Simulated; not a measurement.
# LaSe: the cost of one run

Program: an electronic-structure code. Level of theory: DFT PBE, scalar-relativistic, plane waves, PAW. These are calculated values, not measurements.

**1. Starting point**

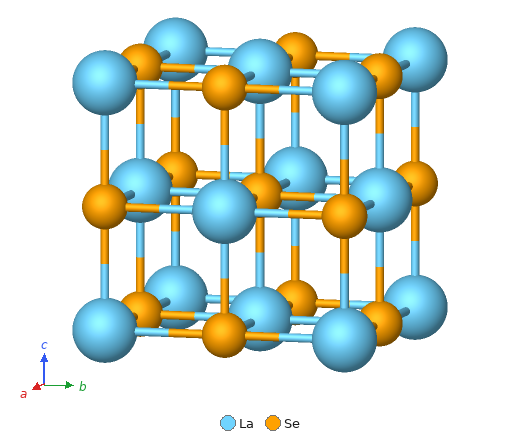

Start, viewed slightly off an axis; lanthanum blue, selenium orange. Atoms on the faces are drawn again on the opposite ones. The cell drawn here is the conventional one.

As a file:

```
La Se
1.0
     2.05372   -1.18571    3.35370
     0.00000    2.37143    3.35370
    -2.05372   -1.18571    3.35370
La Se
1 1
Direct
  0.00000 0.00000 0.00000
  0.50000 0.50000 0.50000
```

**2. Relaxing cell and atoms: LaSe, no spin, 14.5 GPa**

Contents of input.yaml:

```yaml
crystal:
  lattice:
    - [2.0537158913, -1.1857134227, 3.3537040069]
    - [0.0, 2.3714268454, 3.3537040069]
    - [-2.0537158913, -1.1857134227, 3.3537040069]
  atoms:
    - { symbol: La, position: [0.0, 0.0, 0.0] }
    - { symbol: Se, position: [0.5, 0.5, 0.5] }
scf:
  occupations: { method: gaussian, width: 0.05 }
output:
  forces: true
  stress: true
  eigenvalues: true
  write_density: true
  write_potential: true
  elf: true
  volumetric_format: npy
hamiltonian:
  xc: pbe
relax:
  f_tol: 0.005
  max_steps: 60
  cell: { stress_tol: 0.03, p_target: 14.5, fix: [shape] }
kpoints:
  mp_grid: { grid: [14, 14, 14] }
```

On the command line:

```sh
$ dft run input.yaml --threads 4 --pin off --max-ram 8192MiB --backend cpu --events-out ev --progress --plain --runs-dir out
```

**Question.** How long does this run take on 4 threads of Arm Neoverse V2, shared host, and how much memory does it need?

About 6.2 s, with a peak of 0.44 GiB.
